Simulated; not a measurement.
The compound is HgSe (space group Fm-3m, No. 225), taken as coordinates from a relaxation with DFT, PBE, plane waves, PAW; the starting structure was generated, so it need not be a known form of this composition.

Space group Fm-3m (No. 225). a = 5.794 Å, b = 5.794 Å, c = 5.794 Å, α = 90.00°, β = 90.00°, γ = 90.00°
```csv
atom,site,symmetry,x,y,z
Hg,4a,m-3m,0.0000,0.0000,0.0000
Se,4b,m-3m,0.5000,0.0000,0.0000
```

Describe the stacking along [111], with columns A (0, 0), B (1/3, 2/3), C (2/3, 1/3) of the hexagonal mesh spanned by (a − b)/2 and (b − c)/2.

Hg(A) – Se(C) – Hg(B) – Se(A) – Hg(C) – Se(B) (six layers in 10.04 Å).

Se layers alone: CAB, the cubic close-packed type.

Hg: three octahedral sites (per hexagonal cell).

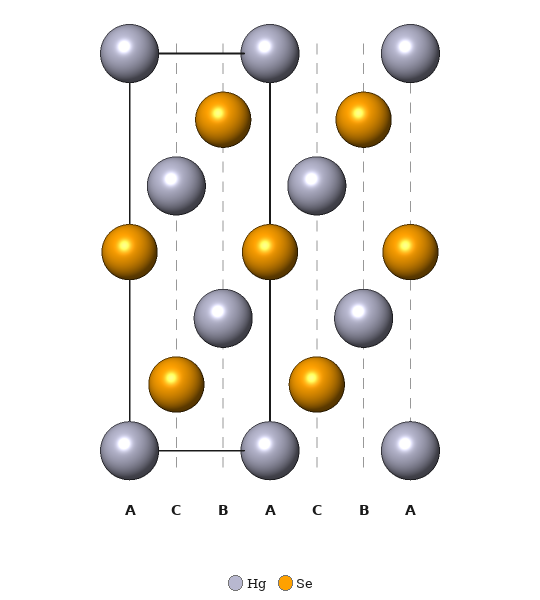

The picture looks along a close-packed row of the hexagonal mesh; [111] points upwards. The dashed lines mark the three columns A (0, 0), B (1/3, 2/3) and C (2/3, 1/3). The box is the hexagonal cell of the face-centred cubic lattice. The sequence starts with the first layer at or above the cell's origin.

Timing: the PBE relaxation behind this (2 atoms in its input) needed 11 s (wall time) on 2 threads of Arm Neoverse N1. The command was `dft run input.yaml --threads 2 --pin off --max-ram 2211MiB --backend cpu --events-out ev --progress --plain --runs-dir out`. The host was shared, so the time is rough. The program was a development build.
